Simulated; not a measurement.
MgO (8 atoms in the cell), run with an electronic-structure code.

```
crystal:
  lattice:
    - [2.9843599297, 0.0, 0.0]
    - [-1.4921799649, 2.5845315131, 0.0]
    - [0.0, 0.0, 10.1441779086]
  atoms:
    - { symbol: Mg, position: [0.0, 0.0, 0.0] }
    - { symbol: O, position: [0.6666666667, 0.3333333333, 0.121011331] }
    - { symbol: Mg, position: [0.3333333333, 0.6666666667, 0.25] }
    - { symbol: O, position: [0.6666666667, 0.3333333333, 0.378988669] }
    - { symbol: Mg, position: [0.0, 0.0, 0.5] }
    - { symbol: O, position: [0.3333333333, 0.6666666667, 0.621011331] }
    - { symbol: Mg, position: [0.6666666667, 0.3333333333, 0.75] }
    - { symbol: O, position: [0.3333333333, 0.6666666667, 0.878988669] }
basis:
  ecutwfc: 420
kpoints:
  mp_grid: { grid: [9, 9, 3] }
hamiltonian:
  xc: pbe
scf:
  occupations: { method: gaussian, width: 0.02 }
  max_iter: 5
output:
  forces: true
  eigenvalues: true
  stress: true
```

Command:
```bash
dft run input.yaml --threads 1 --pin off --max-ram 2560MiB --backend cpu --events-out ev --progress --plain --runs-dir out
```

**Will this run converge, and how?**

The run converged; it took 5 iterations. The residual falls at every step. The input holds an odd setting (too few SCF iterations), but it does no harm here.

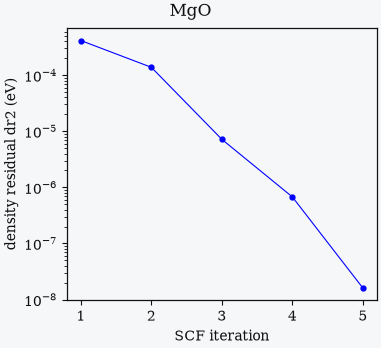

SCF iterations of a calculation: density residual dr2. The starting density is a sum of atomic densities corrected by a trained network, so the first residual is already small.

A run of the calculation behind this (8 atoms in its input) took 4.2 s (wall time) on one thread of Arm Neoverse V2, with a peak memory of 0.32 GiB. The host was shared, and the program was a development build.
